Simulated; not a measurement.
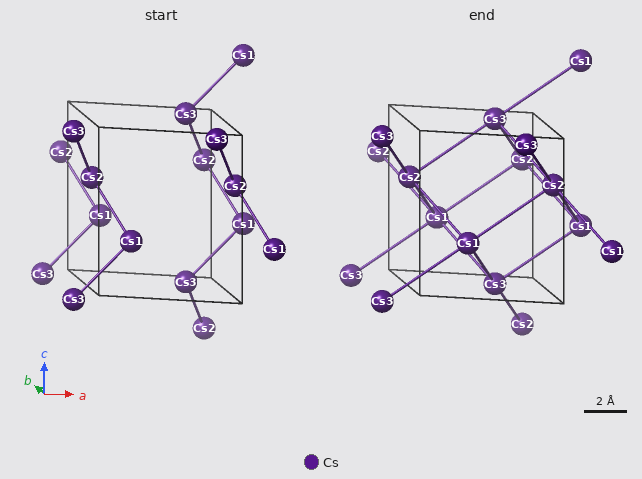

The structure of crystalline Cs (built on the trigonal selenium_152 type) (coarse preliminary run) before (left) and after (right) a relaxation, at one scale.

The picture is a ball-and-stick view of the cell of the calculation, seen slightly off an axis.

Case: trigonal selenium type (P3_121, No. 152).

Level of theory: DFT PBE, scalar-relativistic, plane waves, PAW.

Input file:
```yaml
crystal:
  lattice:
    - [7.2647804298, 0.0, 0.0]
    - [-3.632390215, 6.2914844052, 0.0]
    - [0.0, 0.0, 8.2421365851]
  atoms:
    - { symbol: Cs, position: [0.2254, 0.0, 0.3333333333] }
    - { symbol: Cs, position: [0.0, 0.2254, 0.6666666667] }
    - { symbol: Cs, position: [0.7746, 0.7746, 0.0] }
basis:
  ecutwfc: 420
kpoints:
  mp_grid: { grid: [3, 3, 2] }
hamiltonian:
  xc: pbe
scf:
  occupations: { method: gaussian, width: 0.1 }
  lower_state_search: "off"
output:
  forces: true
  stress: true
  eigenvalues: true
relax:
  adjacent_minimum: "off"
  f_tol: 0.04
  max_steps: 70
  cell: { stress_tol: 0.4 }
```

Describe what moved and what it gained.

The largest moves relative to the cell, 0.80 Å, are those of Cs1, Cs2 and Cs3. Cs1 goes along +a. The drawn cell changes as follows: a = b 7.265 → 7.301 Å (+0.5 %), c 8.242 → 8.079 Å (−2.0 %); the volume changes by −1.0 %. Near-neighbour distances that change, for instance: Cs1–Cs2 3.949 → 5.015 Å, Cs1–Cs2 (another image) 5.717 → 4.996 Å. Among the angles between lasting bonds that change: Cs2–Cs1–Cs3 103.1° → 86.1°. The space group, which depends on the tolerance, stays P3_121 (No. 152). After 5 accepted moves (6 points after the start) the energy has fallen by 210 meV per atom. The largest force component goes from 0.62 to 0.0041 eV/Å. Pressure: 0.29 GPa at the start and 0.01 GPa at the end. The SCF was repeated once at an unchanged geometry on a basis and grid sized afresh for the cell, which shifted the energy by less than 0.05 meV per atom at most.

Limits of the set-up: the k-point mesh may be coarse for a cell with partly filled bands.

Run time: the PBE cell relaxation behind this (3 atoms in its input) needed 20 s of wall time on one thread (processor not recorded). The program was a development build.
